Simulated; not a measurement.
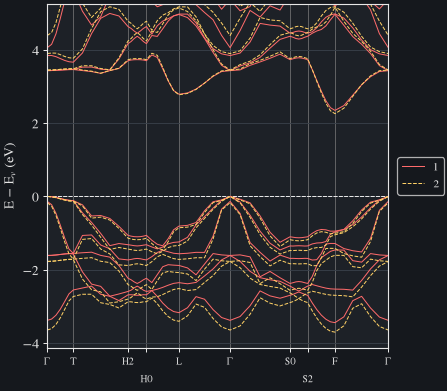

Band structures of NaYSe₂, space group R-3m, 4 atoms in the cell, in two conditions, on a common k axis. Each is counted from its own valence-band top. Method: DFT with r2SCAN, PAW plane waves, no spin polarisation.

Which set of bands belongs to which condition: 25.79 Å³ per atom or 24.25 Å³ per atom?

1: 25.79 Å³ per atom; 2: 24.25 Å³ per atom. At 25.79 Å³ per atom the gap along the path is 2.35 eV, indirect; at 24.25 Å³ per atom the gap along the path is 2.26 eV, indirect.

The structure was built from a prototype or by substitution, so it need not be a known phase.

Run times: of two timed runs behind this (inputs of 4 atoms), the shorter took 29 s of wall time and the longer 34 s, on one thread (processor not recorded). The program was a development build.
